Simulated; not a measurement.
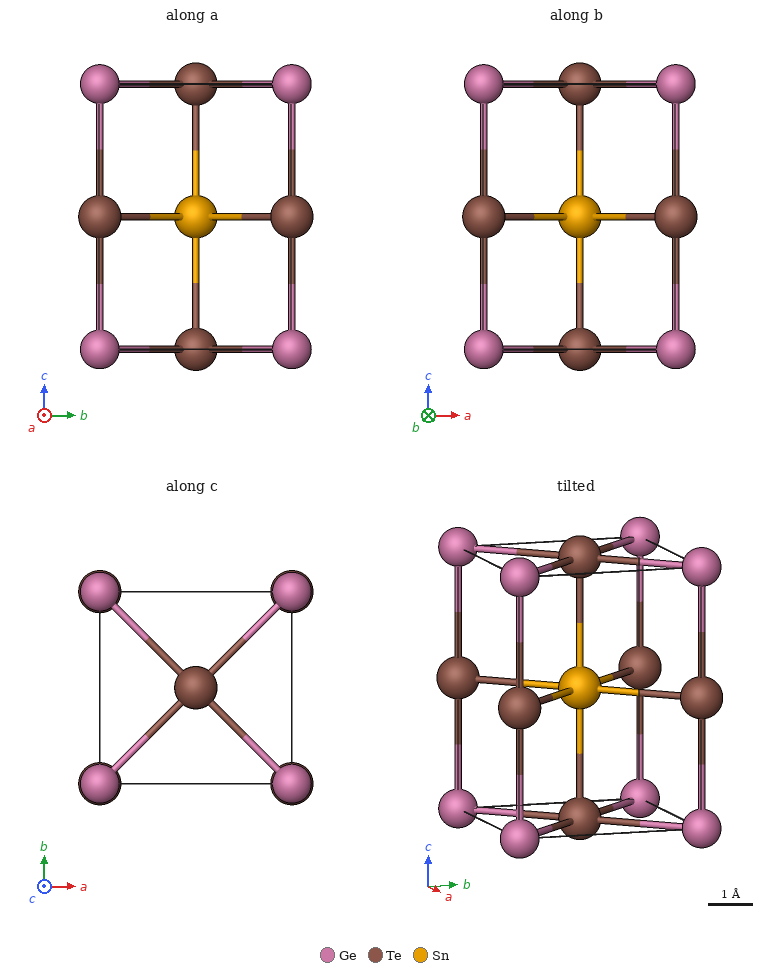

The figure gives a ball-and-stick picture of the atoms, viewed along the a axis, along the b axis, along the c axis and slightly off an axis. The conventional unit cell is outlined; an atom on or near a face, edge or corner is repeated at each equivalent position.

Lattice parameters: a = 4.3714 Å, b = 4.3714 Å, c = 6.0378 Å, α = 90.000°, β = 90.000°, γ = 90.000°.

Express the structure as a CIF in P1 with every atom of the cell.

```cif
data_structure
_symmetry_space_group_name_H-M 'P 1'
_symmetry_Int_Tables_number 1
_cell_length_a 4.3714
_cell_length_b 4.3714
_cell_length_c 6.0378
_cell_angle_alpha 90.000
_cell_angle_beta 90.000
_cell_angle_gamma 90.000
_cell_volume 115.38
loop_
_atom_site_label
_atom_site_type_symbol
_atom_site_fract_x
_atom_site_fract_y
_atom_site_fract_z
_atom_site_occupancy
Ge1 Ge 0.0000 0.0000 0.0000 1
Te1 Te 0.0000 0.0000 0.5000 1
Sn1 Sn 0.5000 0.5000 0.5000 1
Te2 Te 0.5000 0.5000 0.0000 1
```

The starting point was a structure type filled with these elements by a generator (whether the compound takes this form wasn't checked). The cell was then strained or its atoms displaced on purpose. An electronic-structure calculation with the program was run on it.

The r2SCAN single point behind this (4 atoms in its input) took 5.3 s (wall time) on 4 threads (processor not recorded). The program was a development build.
